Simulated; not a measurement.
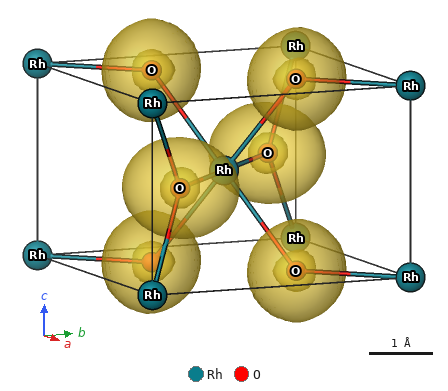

Figure 1: RhO₂. Isosurface of the electron localisation function at 0.65 (yellow), seen slightly off an axis. Core shells and regions of very low density are left out. Sticks mark near contacts.

Space group P4₂/mnm; built by placing these elements on a known structure type; Hubbard U of 2.11 eV on Rh d only.

The calculation used an electronic-structure code, DFT, PAW plane waves, r2SCAN+U, spin-orbit.

Core electrons are frozen (PAW), and the valence fields are smoothed inside the atomic spheres.

Question: What do the ELF domains correspond to?

Answer: The ELF exceeds this value in four regions wrapped around O (the valence shell of each), counted in one cell of 6 atoms. Any copies at cell faces, edges or corners count once.

Values along the shortest contacts:
Rh–O (1.95 Å): the ELF peaks at about 0.85 in the valence shell of O, 0.6 Å from its nucleus, and is about 0.15 at the midpoint.

Question: Metal or insulator at this level of theory?

Answer: It has no gap at the Fermi level in this calculation; for some compounds with open d or f shells that is a failure of the functional, or of the magnetic order tried, and not a property.

Time and hardware: the run behind this (6 atoms in its input) took 1.9 min of wall time on 2 threads of Intel Xeon 6975P-C (Granite Rapids). The command was `dft run input.yaml --threads 2 --pin off --max-ram 3584MiB --backend cpu --events-out ev --progress --plain --runs-dir out`. The host was shared with other jobs. The program was a development build.
